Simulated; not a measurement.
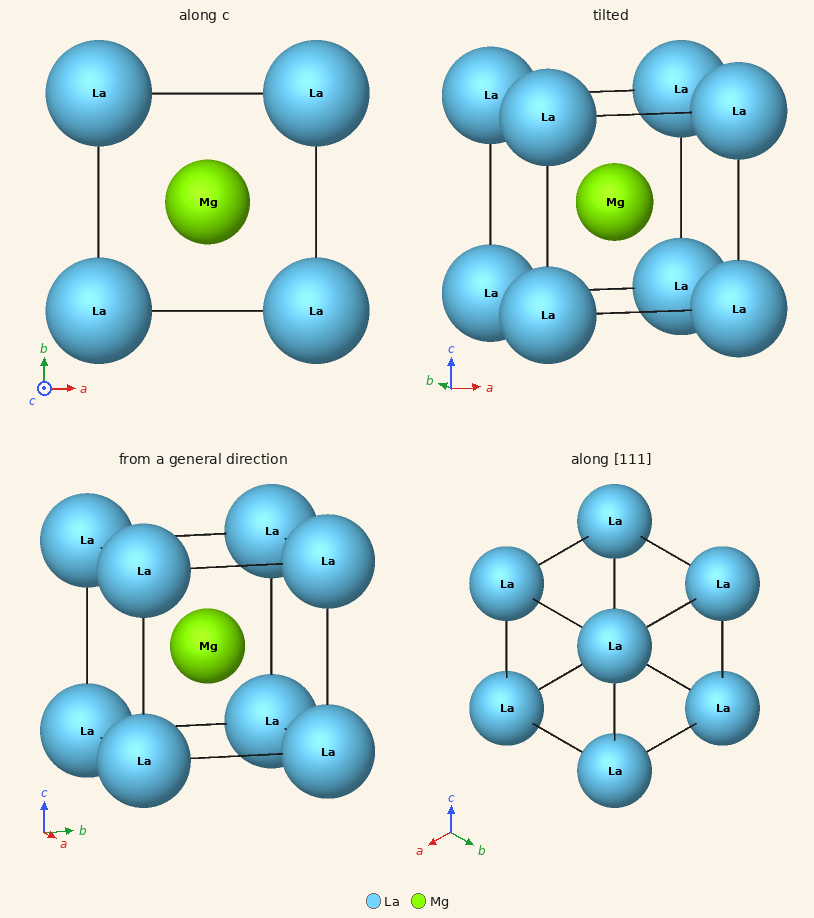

The structure above is drawn in spheres-only style and viewed along the c axis, slightly off an axis, from a general direction and along [111]. Lines trace the edges of the conventional unit cell.

The lattice constants are a = 3.965 Å, b = 3.965 Å, c = 3.965 Å, α = 90.00°, β = 90.00°, γ = 90.00°.

Question: What is the chemical formula?

Answer: LaMg. The cell holds 1 La, 1 Mg, counting shared atoms by their share.

Question: Which of the 230 space groups is it?

Answer: Pm-3m (No. 221), with La on 1a and Mg on 1b.

Question: Which textbook structure type do you recognise?

Answer: Caesium chloride (CsCl, B2) type.

It goes back to a structure type known for this compound. Earlier steps of the study, as a rule a relaxation of our own, may have changed the cell and positions, so they can lie some per cent off the listed ones. It was the input of a calculation with the program.

Cost: the r2SCAN single point behind this (2 atoms in its input) took 5.4 s on 4 threads of Arm Neoverse V1, with a peak memory of 0.45 GiB. The host was shared, and the program was a development build.
